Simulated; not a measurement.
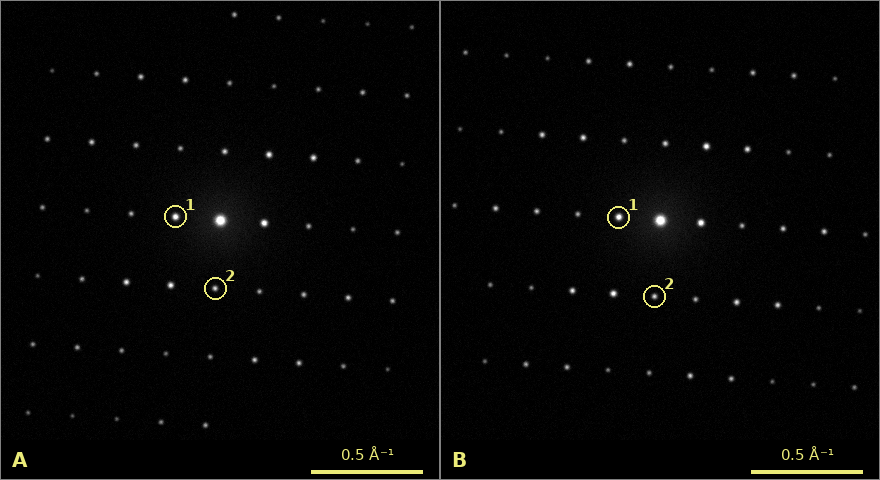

Kinematic electron diffraction patterns (300 kV, B = 0.5 Å², same scale) along [110] of the run's own cell, for the start and the end of one relaxation of YbF2 with the program, DFT PBE, scalar-relativistic, plane waves, PAW. k mesh 12×12×6. The start is a generated model structure, and the relaxation ends in the nearest stationary point of its symmetry, not necessarily the ground state. Spot 1 is 0 0 -1 and spot 2 is -1 1 0 in both.

Start structure:

```
CELL_PARAMETERS angstrom
3.32807 0.00000 0.00000
-1.66403 2.88219 0.00000
0.00000 0.00000 5.36887
ATOMIC_POSITIONS crystal
Yb 0.00000 0.00000 0.00000
F 0.33333 0.66667 0.25200
F 0.66667 0.33333 0.74800
```

Question: Which pattern belongs to the start structure, and which to the relaxed one?

Answer: B is the start: its cell gives d(1) = 5.369 Å, d(2) = 2.882 Å and an angle of 90.0°. A is the relaxed structure, with d(1) = 4.970 Å (-7.4 %), d(2) = 3.222 Å (+11.8 %) and 90.0°.

Question: Name reflections whose intensity changes strongly on relaxation.

Answer: 0 0 3 goes from 23 to 6 % of the strongest spot; 0 0 4 goes from 26 to 10 % of the strongest spot; 1 -1 -2 goes from 40 to 19 % of the strongest spot.

Question: Summarise the relaxation behind the change.

Answer: The volume changed by +15.7 % to 19.86 Å³ an atom; with the mean shift removed, the atoms moved by up to 0.30 Å relative to the cell; the space group stayed P-3m1 (No. 164); the free energy fell by 210 meV an atom. Relaxed cell: a = 3.720 Å, b = 3.720 Å, c = 4.970 Å, α = 90.00°, β = 90.00°, γ = 120.00°.

The PBE cell relaxation behind this (3 atoms in its input) took 86 s (wall time) on 2 threads of Arm Neoverse V2, with a peak memory of 0.41 GiB. Command: `dft run input.yaml --threads 2 --pin off --max-ram 2662MiB --backend cpu --events-out ev --progress --plain --runs-dir out`. The host was shared, so the time is rough. The program was a development build.
